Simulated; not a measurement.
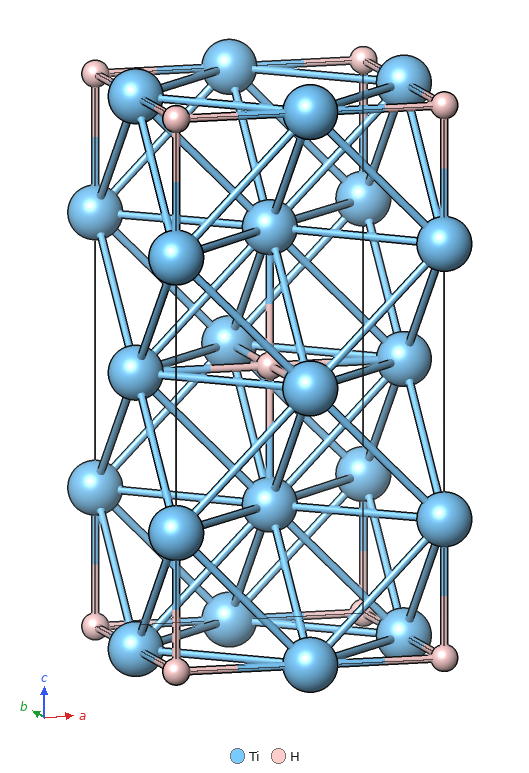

A ball-and-stick rendering, viewed slightly off an axis. The parallelepiped is the conventional unit cell. Cell: a = 4.14 Å, b = 4.14 Å, c = 8.29 Å, α = 90.00°, β = 90.00°, γ = 90.00°.

The structure comes from a structure type filled with these elements by a generator (whether the compound takes this form wasn't checked). Earlier steps of the study may have refined or changed the cell and positions. It went into a calculation with the program.

Describe the crystal.

Formula: Ti4H. Its lattice is body-centred tetragonal, its space group I4/mmm (No. 139). Counting shared atoms by their share gives 8 Ti, 2 H, or 10 atoms. Neighbours within bonding distance: Ti 13 to 14 (mean 13.5) and H 6.

Calculation details: DFT r2SCAN, scalar-relativistic, plane waves, PAW; plane-wave cutoff 500 eV, k-points about 0.18 Å⁻¹ apart, Gaussian smearing of 0.1 eV, no spin polarisation.

What is the electronic character?

No gap: in this calculation bands cross the Fermi level.

What charge does Bader's analysis assign to each element?

Ti +0.16 to +0.23 e; H -0.78 e.

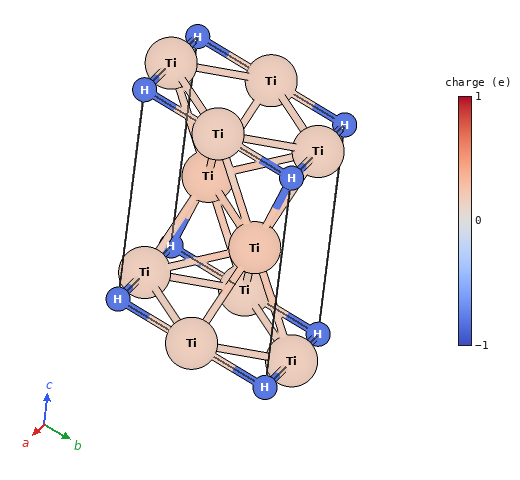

The atoms coloured by those charges. The run's cell of 5 atoms is drawn in a reduced setting, so axes and origin can differ from the first picture.

Can this geometry be taken as optimised?

No. The largest force is 0.04 eV/Å, on Ti. The pressure is -0.6 GPa, so the cell would contract.

The r2SCAN single point behind this (5 atoms in its input) took 2.8 min of wall time on one thread of Intel Xeon at 2.7 GHz, with a peak memory of 1 GiB. The command was `dft run input.yaml --threads 1 --pin off --max-ram 2560MiB --backend cpu --events-out ev --progress --plain --runs-dir out`. The host was shared, so the time is rough. The program was a development build.
